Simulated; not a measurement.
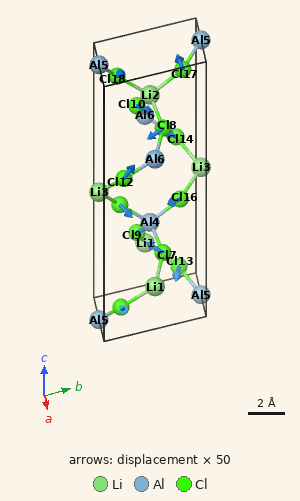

This is a relaxation of solid LiAlCl$_{4}$ (a generated structure, set up in P6_222). The starting structure is drawn; blue arrows show the displacements (the part carried along by the change of the cell is left out), magnified 50 times.

A ball-and-stick model of the cell of the calculation, seen from a free direction.

Level of theory: DFT PBE, scalar-relativistic, plane waves, PAW.

Input
```yaml
crystal:
  lattice:
    - [7.0364144184, 0.0, 0.0]
    - [-3.5182072092, 6.0937136379, 0.0]
    - [0.0, 0.0, 15.4423659153]
  atoms:
    - { symbol: Li, position: [0.0, 0.5, 0.1666666667] }
    - { symbol: Li, position: [0.5, 0.5, 0.8333333333] }
    - { symbol: Li, position: [0.5, 0.0, 0.5] }
    - { symbol: Al, position: [0.5, 0.5, 0.3333333333] }
    - { symbol: Al, position: [0.5, 0.0, 0.0] }
    - { symbol: Al, position: [0.0, 0.5, 0.6666666667] }
    - { symbol: Cl, position: [0.7861809401, 0.5986962116, 0.2534567612] }
    - { symbol: Cl, position: [0.8125152716, 0.5986962116, 0.7465432388] }
    - { symbol: Cl, position: [0.2138190599, 0.4013037884, 0.2534567612] }
    - { symbol: Cl, position: [0.1874847284, 0.4013037884, 0.7465432388] }
    - { symbol: Cl, position: [0.7861809401, 0.1874847284, 0.0798765722] }
    - { symbol: Cl, position: [0.8125152716, 0.2138190599, 0.5867900945] }
    - { symbol: Cl, position: [0.2138190599, 0.8125152716, 0.0798765722] }
    - { symbol: Cl, position: [0.1874847284, 0.7861809401, 0.5867900945] }
    - { symbol: Cl, position: [0.4013037884, 0.2138190599, 0.4132099055] }
    - { symbol: Cl, position: [0.5986962116, 0.7861809401, 0.4132099055] }
    - { symbol: Cl, position: [0.5986962116, 0.8125152716, 0.9201234278] }
    - { symbol: Cl, position: [0.4013037884, 0.1874847284, 0.9201234278] }
basis:
  ecutwfc: 420
kpoints:
  mp_grid: { grid: [6, 6, 2] }
hamiltonian:
  xc: pbe
scf:
  occupations: { method: gaussian, width: 0.02 }
output:
  forces: true
  stress: true
  eigenvalues: true
  write_density: true
  write_potential: true
  elf: true
  volumetric_format: npy
relax:
  adjacent_minimum: "off"
  f_tol: 0.01
  max_steps: 80
  cell: { stress_tol: 0.05 }
```

Launched with:
```bash
dft run input.yaml --threads 1 --pin off --max-ram 2560MiB --backend cpu --events-out ev --progress --plain --runs-dir out
```

### What happened in the run?

Over 2 accepted moves (3 points after the start) the energy falls by 0.7 meV per atom. Largest force component: 0.0091 eV/Å at the start, 0.0029 eV/Å at the end. Pressure: 0.22 GPa at the start and 0.00 GPa at the end. At 1 point the geometry stayed and the basis and grid were re-selected for the new cell (energy shift of less than 0.05 meV per atom at most each time). The largest moves relative to the cell, 0.023 Å, are those of 12 atoms (Cl7, Cl8, Cl9, Cl10 and others). Cl11 goes along [−3 1 −1]. Al and Li stay in place. The drawn cell changes as follows: a = b 7.036 → 7.094 Å (+0.8 %), c 15.442 → 15.572 Å (+0.8 %); the volume changes by +2.5 %. Some distances before and after: Li1–Cl11 2.364 → 2.389 Å. The space group stays P6_222 (No. 180). Cost: 4.9 min on 1 thread of Arm Neoverse V1, with other jobs on the host, peak memory 0.93 GiB.
